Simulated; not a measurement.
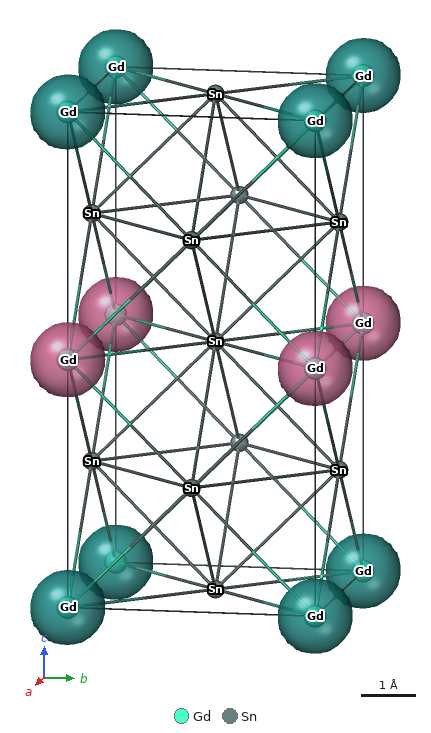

Figure 1: GdSn₃. Isosurfaces of the spin density (up minus down) at +1 (teal) and −1 e/Å³ (pink), seen slightly off an axis. Sticks mark near contacts.

Space group Pm-3m; started from the AuCu3 prototype; spin-polarised.

These are results of an electronic-structure code, DFT PBE, scalar-relativistic, plane waves, PAW, not measurements.

Describe the spin distribution.

Answer. The largest spin moments sit on Gd: +6.9 μB and −6.9 μB in one cell of 8 atoms: antiferromagnetic in this solution, which needn't be the ground state, with some nearest magnetic neighbours parallel and some opposed. The cell of the calculation (8 atoms) carries 0.0 μB of net spin moment.

Cost: the run behind this (8 atoms in its input, 2 SCF iterations) took 4.7 min of wall time on 2 threads of Arm Neoverse V2, with a peak memory of 2 GiB. The host was shared, so the time is rough. The program was a development build.
